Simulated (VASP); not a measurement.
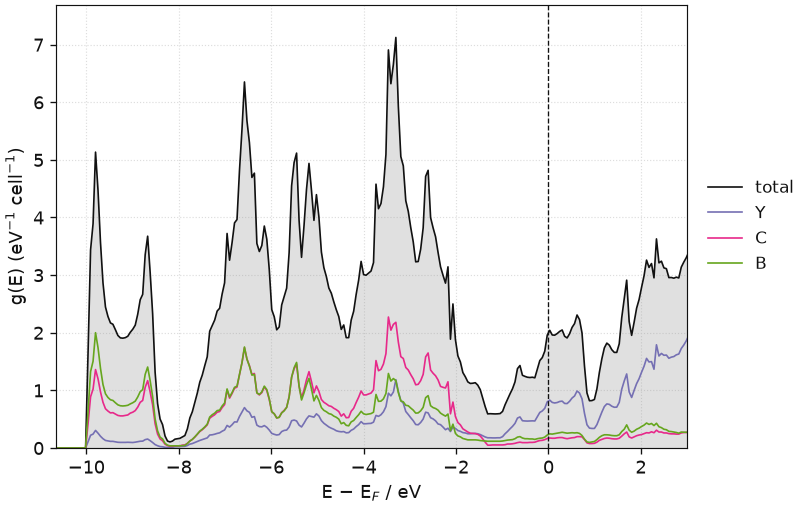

Density of states. Energies are counted from the Fermi level. The partial curves are projected inside the PAW spheres; the rest of the total lies in parts that aren't drawn and between the spheres.

Input of the run:

POSCAR:
```
YB2C2
1.0
    5.3364950000      0.0000000000      0.0000000000
    0.0000000000      5.3364950000      0.0000000000
    0.0000000000      0.0000000000      3.5763990000
C B Y
4 4 2
Direct
    0.1626000000      0.6626000000      0.5000000000
    0.3374000000      0.1626000000      0.5000000000
    0.8374000000      0.3374000000      0.5000000000
    0.6626000000      0.8374000000      0.5000000000
    0.3622000000      0.8622000000      0.5000000000
    0.1378000000      0.3622000000      0.5000000000
    0.6378000000      0.1378000000      0.5000000000
    0.8622000000      0.6378000000      0.5000000000
    0.0000000000      0.0000000000      0.0000000000
    0.5000000000      0.5000000000      0.0000000000
```

INCAR.step1:
```
SYSTEM = YB2C2
ALGO = Normal
EDIFF = 1E-6
ENCUT = 520
GGA = PE
ISIF = 2
ISMEAR = -1
LASPH = .TRUE.
LCHARG = .TRUE.
LMAXMIX = 4
LREAL = .FALSE.
LWAVE = .FALSE.
NBANDS = 36
NELM = 100
PREC = Accurate
SIGMA = 0.1
```

KPOINTS.step1:
```
k-points
0
G
  6 6 9
  0 0 0
```

INCAR.step2:
```
SYSTEM = YB2C2
ALGO = Normal
EDIFF = 1E-6
ENCUT = 520
GGA = PE
ICHARG = 11
ISIF = 2
ISMEAR = -5
LASPH = .TRUE.
LCHARG = .FALSE.
LMAXMIX = 4
LORBIT = 11
LREAL = .FALSE.
LWAVE = .FALSE.
NBANDS = 36
NEDOS = 1001
NELM = 100
PREC = Accurate
SIGMA = 0.1
```

KPOINTS.step2:
```
k-points
0
G
  9 9 14
  0 0 0
```

System: YB2C2, space group P4/mbm, 10 atoms in the cell.

Level of theory: PBE, VASP PAW PBE potentials, release 64 (C, B, Y_sv), no spin polarisation, no spin-orbit coupling, 6×6×9 k mesh in the self-consistent step, 520 eV cutoff, Fermi-Dirac smearing of 0.1 eV; code VASP 6.6.1.

**What is the density of states at the Fermi level?**

It is a metal. The density of states at the Fermi level is about 1.8 per eV and cell (mean within 0.25 eV), or 0.18 per atom.

**Which states dominate at the Fermi level?**

By projected weight, the states within 0.3 eV of the Fermi level are Y (66 %), B (20 %) and C (14 %).

The density of states was taken on a 9×9×14 mesh. The cell was built by a generator and needn't be a form met in nature. The cell was built from a pattern and not relaxed, so its bond lengths can be off.

Run time: the VASP run behind this (10 atoms in its input) took 4.1 min of wall time on one MPI rank of Intel Xeon 6975P-C (Granite Rapids). The command was `mpirun -np 1 vasp_std > vasp.out`. The host was shared with other jobs, which can slow a run.
